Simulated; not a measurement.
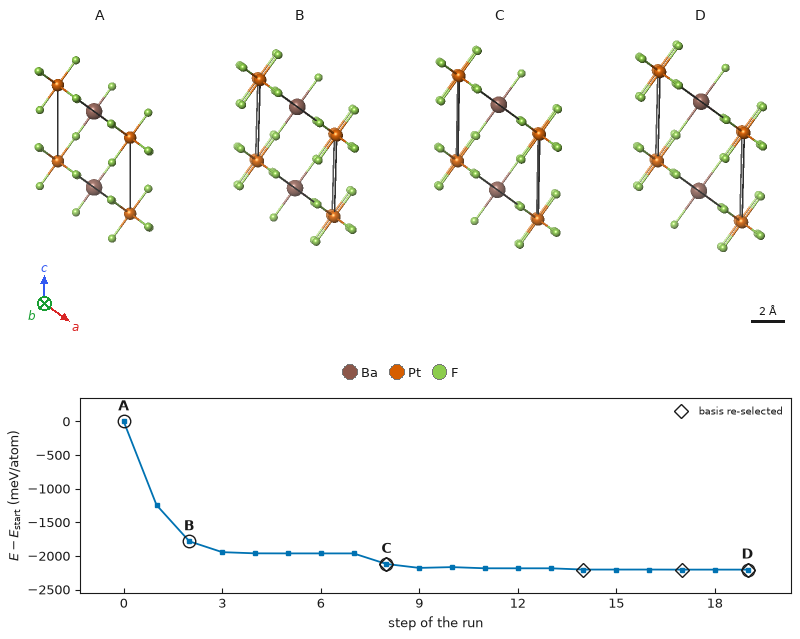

Frames of a relaxation of a crystal of BaPtF₆ (built on the ZrCrF6-139 type type), marked on the history of the run. Style: ball-and-stick. Shown: the cell of the calculation, along the b axis.

All numbers below come from DFT, PBEsol, plane waves, PAW.

Input file:
```yaml
crystal:
  lattice:
    - [-2.64646433, 2.64646433, 3.94509655]
    - [2.64646433, -2.64646433, 3.94509655]
    - [2.64646433, 2.64646433, -3.94509655]
  atoms:
    - { symbol: Ba, position: [0.5, 0.5, 0.0] }
    - { symbol: Pt, position: [0.0, 0.0, 0.0] }
    - { symbol: F, position: [0.24982722, 0.24982722, 0.49965444] }
    - { symbol: F, position: [0.24982722, 0.75017278, 0.0] }
    - { symbol: F, position: [0.75017278, 0.75017278, 0.50034556] }
    - { symbol: F, position: [0.26684638, 0.26684638, 0.0] }
    - { symbol: F, position: [0.73315362, 0.73315362, 0.0] }
    - { symbol: F, position: [0.75017278, 0.24982722, 0.0] }
kpoints:
  mp_grid: { grid: [6, 6, 6] }
hamiltonian:
  xc: pbesol
scf:
  occupations: { method: fermi_dirac, width: 0.03 }
relax:
  f_tol: 0.01
  cell: {}
  max_steps: 120
output:
  write_density: true
  write_potential: true
  elf: true
  volumetric_format: npy
```

Command:
```bash
dft run input.yaml --threads 4 --pin off --max-ram 4608MiB --backend cpu --events-out ev --progress --plain --runs-dir out
```

Question: What happens along the run?

Answer: The largest moves relative to the cell, 0.45 Å, are those of F6 and F7. F7 goes along [1 1 0]. Pt and Ba stay in place. Cell: a = b = c 5.438 → 6.328 Å (+16.4 %), α 121.8° → 120.0°, β 121.8° → 120.0°, γ 87.0° → 90.0°. Volume +62.1 %. Near-neighbour distances that change, for instance: Ba1–F6 1.840 → 2.537 Å, Ba1–F3 1.873 → 2.537 Å, Pt2–F6 2.105 → 1.938 Å, Pt2–F3 1.870 → 1.938 Å. The space group (tolerance 0.01 Å) goes from I4/mmm (No. 139) to Fm-3m (No. 225). Over 15 accepted moves (19 points after the start) the energy falls by 2203 meV per atom. The largest force component goes from 11 to under 0.0001 eV/Å. The pressure goes from 84.92 to 0.00 GPa. At 4 points the geometry stayed and the basis and grid were re-selected for the new cell (energy shift of 157 meV per atom at most each time). Energy changes below include the shifts from bases selected anew. From step 0 to 2: F atoms move most (0.31 Å), volume +22.1 %, energy −1782 meV per atom. From step 2 to 8: F atoms move most (0.06 Å), volume +14.6 %, energy −337 meV per atom. From step 8 to 19: F atoms move most (0.06 Å), volume +15.8 %, energy −84.0 meV per atom.

```tsv
step	E − E(0), meV/atom	largest force component, eV/Å	pressure, GPa	volume, Å³/atom	note
0	0.00	11.0634	84.92	13.815	
1	-1243.19	7.5357	39.96	15.668	
2	-1782.36	0.9072	23.05	16.874	
3	-1943.24	0.6477	5.64	18.584	
4	-1960.87	0.2122	1.29	19.208	
5	-1961.81	0.0119	-0.19	19.356	
6	-1961.94	0.0064	0.06	19.335	
7	-1961.92	0.0008	-0.01	19.342	
8	-2118.96	0.0435	10.33	19.342	same geometry, new basis
9	-2177.36	0.0883	3.95	20.863	
10	-2165.59	0.1086	-2.72	23.118	
11	-2183.15	0.0562	0.04	22.066	
12	-2183.36	0.0070	-0.02	22.044	
13	-2183.38	0.0000	0.00	22.041	
14	-2202.09	0.0031	0.77	22.041	same geometry, new basis
15	-2202.10	0.0016	0.20	22.290	
16	-2201.90	0.0012	0.04	22.370	
17	-2202.98	0.0013	0.06	22.370	same geometry, new basis
18	-2202.91	0.0000	0.00	22.397	
19	-2202.93	0.0000	0.00	22.397	same geometry, new basis
```

Run time: the PBEsol relaxation behind this (8 atoms in its input) needed 82 s of wall time on 4 threads of Arm Neoverse V1, with a peak memory of 0.67 GiB. The host was shared, and the program was a development build.
